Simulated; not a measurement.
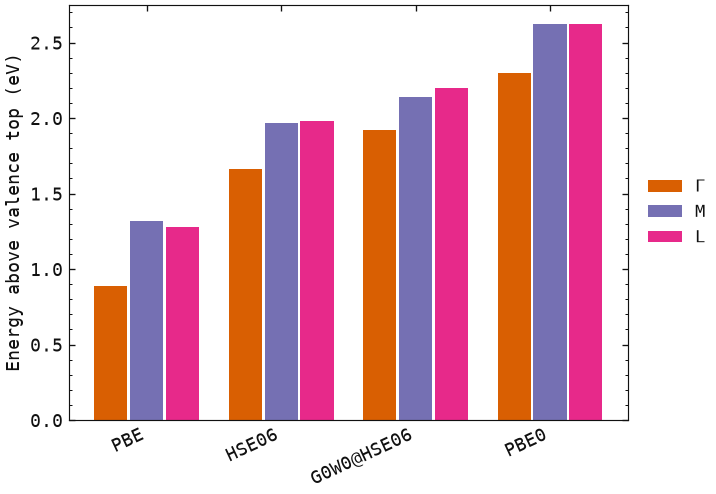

Lowest conduction level at each named k point, counted from the valence-band top at Γ, by several methods on one cell of Ga2AsP (ordered alloy on wurtzite lattice), space group P3m1, 4 atoms in the cell, relaxed with r2SCAN; a = 3.918 Å, c = 6.459 Å (hexagonal axes). All runs are without spin-orbit coupling and carry no moments.

| method | program | Γ (eV) | M (eV) | L (eV) |
| --- | --- | --- | --- | --- |
| PBE | unnamed code | 0.89 | 1.32 | 1.28 |
| HSE06 | unnamed code | 1.66 | 1.97 | 1.98 |
| G0W0@HSE06 | unnamed code | 1.92 | 2.14 | 2.20 |
| PBE0 | unnamed code | 2.30 | 2.62 | 2.62 |

What does G0W0@PBE give? It was run as: PBE, built-in PAW set, 6×6×2 k mesh, 420 eV cutoff, fixed occupations, G0W0 with empty bands 323, screening cutoff 140 eV and frequency treatment contour deformation.

Answer. It starts from PBE, whose row gives 0.89 eV at Γ. G0W0@PBE gives 1.57 eV at Γ, 1.83 eV at M and 1.87 eV at L, which is +0.68 eV from PBE at Γ.

Does G0W0@PBE shift these levels rigidly from PBE?

Answer. The shifts are +0.68 eV at Γ, +0.51 eV at M and +0.59 eV at L, and at points that aren't plotted +0.70 eV (A), +0.40 eV (K) and +0.66 eV (H): over the named points that both runs hold, a spread of 0.30 eV on a mean of 0.59 eV, so one shift doesn't describe them.

How do the methods rank at Γ?

Answer. From low to high: PBE 0.89, G0W0@PBE 1.57, HSE06 1.66, G0W0@HSE06 1.92, PBE0 2.30 eV. Too close to rank are G0W0@PBE against HSE06 (different meshes).

Settings. PBE: built-in PAW set, 12×12×4 k mesh, 420 eV cutoff, Fermi-Dirac smearing of 0.02 eV. HSE06: built-in PAW set, 6×6×4 k mesh, 420 eV cutoff, fixed occupations. G0W0@HSE06: HSE06, built-in PAW set, 6×6×2 k mesh, 420 eV cutoff, fixed occupations, G0W0 with empty bands 323, screening cutoff 140 eV and frequency treatment contour deformation. PBE0: built-in PAW set, 6×6×4 k mesh, 420 eV cutoff, fixed occupations.

These are five of the 7 methods that were run on this cell. Spin-orbit coupling is left out, which matters for As. The cell was built by a generator and needn't be a form met in nature. HSE06, G0W0@HSE06 and PBE0: the PAW data sets were made with another functional. G0W0@PBE and G0W0@HSE06: the filled d shell of Ga makes GW gaps converge slowly, so they lie under their value at the basis limit. HSE06 and PBE0: the k mesh is thin for exact exchange. LDA, GGA and most meta-GGA functionals understate gaps. G0W0@PBE: the k mesh is coarse, so the values aren't converged. G0W0@PBE: the GW screening of so narrow a gap isn't settled on this k mesh. G0W0@HSE06: the k mesh is coarse, so the values aren't converged, least of all with exact exchange. The GW values are at finite bands, cutoffs and mesh, short of the basis limit.

Cost: 5 timed runs behind this (inputs of 4 atoms) needed 27 s to 8.7 min of wall time each (median 5.6 min), on 2 threads of Arm Neoverse N1 or Arm Neoverse V2. For example: PBE band structure, 27 s; HSE06 single point, 5.3 min; PBE0 single point, 5.6 min. Launch command of the longest: `dft run input.yaml --threads 2 --pin off --max-ram 3686MiB --backend cpu --events-out ev --progress --plain --runs-dir out`. Each time covers all that its run computed. The hosts were shared, and the program was a development build.
